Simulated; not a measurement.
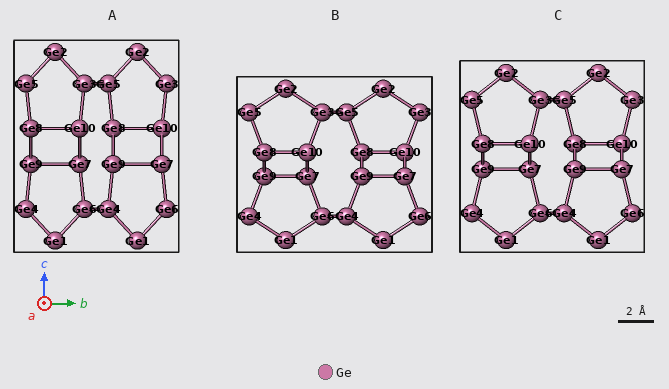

3 geometries from one relaxation of a crystal of Ge (a generated structure, set up in Cmme), in shuffled order. Style: ball-and-stick. Shown: the conventional cell (2 times the calculation's cell), along the a axis. Lengths and directions refer to the drawn axes.

Level of theory: DFT PBE, scalar-relativistic, plane waves, PAW. (plane-wave cutoff 420 eV; k-point mesh 10 × 10 × 4; occupations gaussian; smearing width 0.1 eV; no spin polarisation; cell and atoms relaxed; force threshold 0.01 eV/Å; at most 80 steps)

### Put them in the order of the run, from the start to the converged end.

A, C, B. They are steps 0, 5, 17, at +177 meV per atom, +101 meV per atom relative to the last. After 14 accepted moves (17 points after the start) the energy has fallen by 177 meV per atom. Largest force component: 0.28 eV/Å at the start, 0.0032 eV/Å at the end. Pressure: 0.14 GPa at the start and 0.00 GPa at the end. The line search rejected the trial step at point 8 of the run, counted from 0. The SCF was repeated twice at an unchanged geometry on a basis and grid sized afresh for the cell, which shifted the energy by 6.7 meV per atom at most. The largest moves relative to the cell, 0.46 Å, are those of Ge7, Ge8, Ge9 and Ge10. Ge7 goes along [0 −2 1]. The drawn cell changes as follows: a 4.111 → 4.145 Å (+0.8 %), b 9.614 → 11.388 Å (+18.4 %), c 12.379 → 10.260 Å (−17.1 %); the volume changes by −1.0 %. Near-neighbour distances that change, for instance: Ge7–Ge10 2.925 → 2.501 Å, Ge7–Ge9 2.854 → 2.515 Å, Ge3–Ge10 2.640 → 2.497 Å, Ge1–Ge2 2.465 → 2.509 Å. Among the angles between lasting bonds that change: Ge2–Ge3–Ge10 131.3° → 102.4°, Ge3–Ge2–Ge5 85.5° → 114.0°, Ge10–Ge7–Ge10 89.3° → 111.9°. The space group stays Cmme (No. 67). Cost: 41 min on 1 thread of Arm Neoverse V1 (shared host), peak memory 1.4 GiB.
